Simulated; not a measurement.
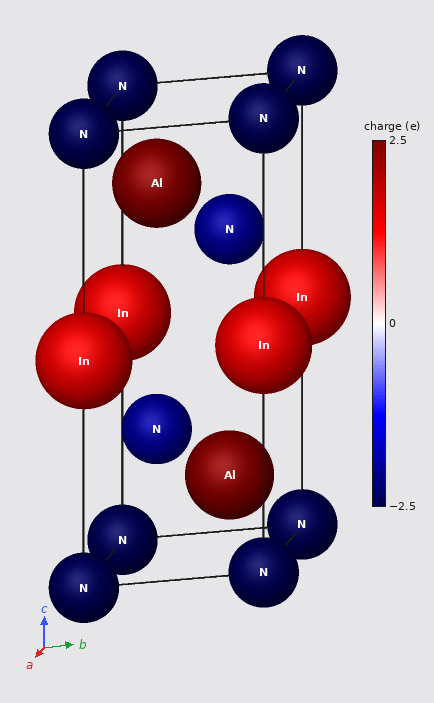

An orthographic spheres-only view of the structure, slightly off an axis. The simulation cell is outlined; an atom on or near a face, edge or corner is repeated at each equivalent position. The atoms of this Al₂InN₃ cell are coloured by their Bader charge.

Computational set-up: unnamed code, DFT PBE, scalar-relativistic, plane waves, PAW, a 420 eV plane-wave basis, the zone sampled with 12×12×4 points, Gaussian smearing of 0.02 eV, no spin polarisation.

Describe the charge distribution among the elements.

Most positive: Al; most negative: N. Charges: about Al +2.5 e; In +1.5 e; N -2.4 to -2.0 e. The transfer is large, as in an ionic solid.

It goes back to a structure type filled with these elements by a generator (whether the compound takes this form wasn't checked). Earlier steps of the study may have refined or changed the cell and positions. The program was used for an electronic-structure calculation on it.

Time and hardware: the PBE single point behind this (6 atoms in its input) took 60 s of wall time on one thread of Arm Neoverse V2, with a peak memory of 0.46 GiB. The host was shared, so the time is rough. The program was a development build.
